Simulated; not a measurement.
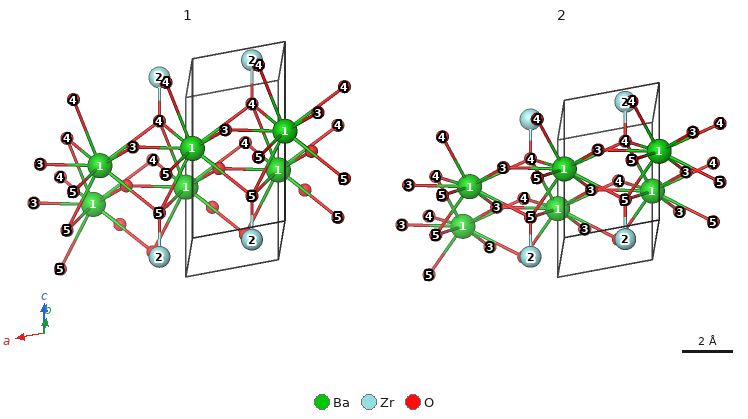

Two geometries of solid BaZrO3 (a generated structure, set up in P-6m2) (coarse preliminary run), drawn at one scale. One is the start of a relaxation, the other its converged end. A ball-and-stick model of the cell of the calculation, repeated 2 × 1 × 1 with one cell outlined, seen from a free direction.

Computed with DFT PBE, scalar-relativistic, plane waves, PAW. Settings: plane-wave cutoff 420 eV; k-point mesh 6 × 6 × 4; occupations gaussian; smearing width 0.1 eV; no spin polarisation; cell and atoms relaxed; force threshold 0.04 eV/Å; at most 70 steps.

Which of the two is the end point?

Structure 1 is the relaxed one. The largest moves relative to the cell, 0.34 Å, are those of O4 and O5. O5 goes along −c. Ba and Zr stay in place. The volume changes by +24.5 %, with a = b 4.253 → 4.152 Å (−2.4 %), c 5.958 → 7.784 Å (+30.7 %). Some distances before and after: Ba1–O4 2.765 → 3.120 Å, Zr2–O4 1.708 → 1.895 Å, Ba1–O3 2.455 → 2.397 Å. Bond angles that change, for instance: Ba1–O4–Ba1 100.5° → 83.4°, Ba1–O4–Zr2 117.4° → 129.8°. The space group stays P-6m2 (No. 187). Over 10 accepted moves (13 points after the start) the energy falls by 497 meV per atom. Largest force component: 7.2 eV/Å at the start, 0.017 eV/Å at the end. The pressure goes from 23.96 to 0.10 GPa. The SCF was repeated 3 times at an unchanged geometry on a basis and grid sized afresh for the cell, which shifted the energy by 53.5 meV per atom at most.

Run time: a run of the PBE cell relaxation behind this (5 atoms in its input) took 78 s on one thread of Arm Neoverse V2, with a peak memory of 0.39 GiB. Command: `dft run input.yaml --threads 1 --pin off --max-ram 2560MiB --backend cpu --events-out ev --progress --plain --runs-dir out`. The host was shared, so the time is rough. The program was a development build.
